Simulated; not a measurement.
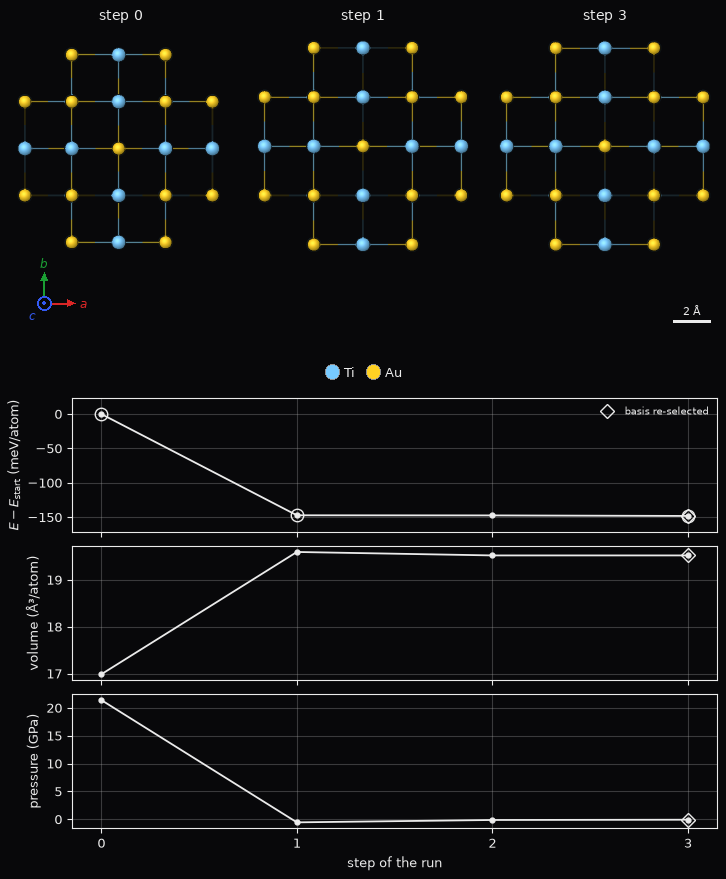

Frames of a relaxation of a crystal of TiAu (built on the rock salt_225 type) (coarse preliminary run), marked on the history of the run. The picture is a ball-and-stick view of the conventional cell (4 times the calculation's cell), seen along the c axis. Lengths and directions refer to the drawn axes.

Case: rock salt type (Fm-3m, No. 225).

Level of theory: DFT PBE, scalar-relativistic, plane waves, PAW.

Input file:
```yaml
crystal:
  lattice:
    - [0.0, 2.5706540785, 2.5706540785]
    - [2.5706540785, 0.0, 2.5706540785]
    - [2.5706540785, 2.5706540785, 0.0]
  atoms:
    - { symbol: Ti, position: [0.0, 0.0, 0.0] }
    - { symbol: Au, position: [0.5, 0.5, 0.5] }
basis:
  ecutwfc: 420
kpoints:
  mp_grid: { grid: [6, 6, 6] }
hamiltonian:
  xc: pbe
scf:
  occupations: { method: gaussian, width: 0.1 }
  lower_state_search: "off"
output:
  forces: true
  stress: true
  eigenvalues: true
relax:
  adjacent_minimum: "off"
  f_tol: 0.04
  max_steps: 70
  cell: { stress_tol: 0.4 }
```

Run as
```bash
dft run input.yaml --threads 1 --pin off --max-ram 2560MiB --backend cpu --events-out ev --progress --plain --runs-dir out
```

Question: What happens along the run?

Answer: After 2 accepted moves (3 points after the start) the energy has fallen by 148 meV per atom. All forces vanish by symmetry, so only the cell relaxes. Pressure: 21.40 GPa at the start and −0.07 GPa at the end. The SCF was repeated once at an unchanged geometry on a basis and grid sized afresh for the cell, which shifted the energy by 0.8 meV per atom at most. No atom moves by more than 0.005 Å relative to the cell. Cell: a = b = c 5.141 → 5.385 Å (+4.7 %). Volume +14.9 %. Near-neighbour distances that change, for instance: Ti1–Au2 2.571 → 2.693 Å. The space group stays Fm-3m (No. 225). Cost: 3.8 s on 1 thread of Arm Neoverse V2, on a shared host, peak memory 0.3 GiB. Energy changes below include the shifts from bases selected anew. From step 0 to 1: volume +15.3 %, energy −147 meV per atom. From step 1 to 3: volume −0.4 %, energy −1.0 meV per atom.

| step | E − E(0), meV/atom | pressure, GPa | volume, Å³/atom | note |
| --- | --- | --- | --- | --- |
| 0 | 0.00 | 21.40 | 16.988 |  |
| 1 | -147.12 | -0.54 | 19.595 |  |
| 2 | -147.29 | -0.12 | 19.521 |  |
| 3 | -148.07 | -0.07 | 19.521 | same geometry, new basis |
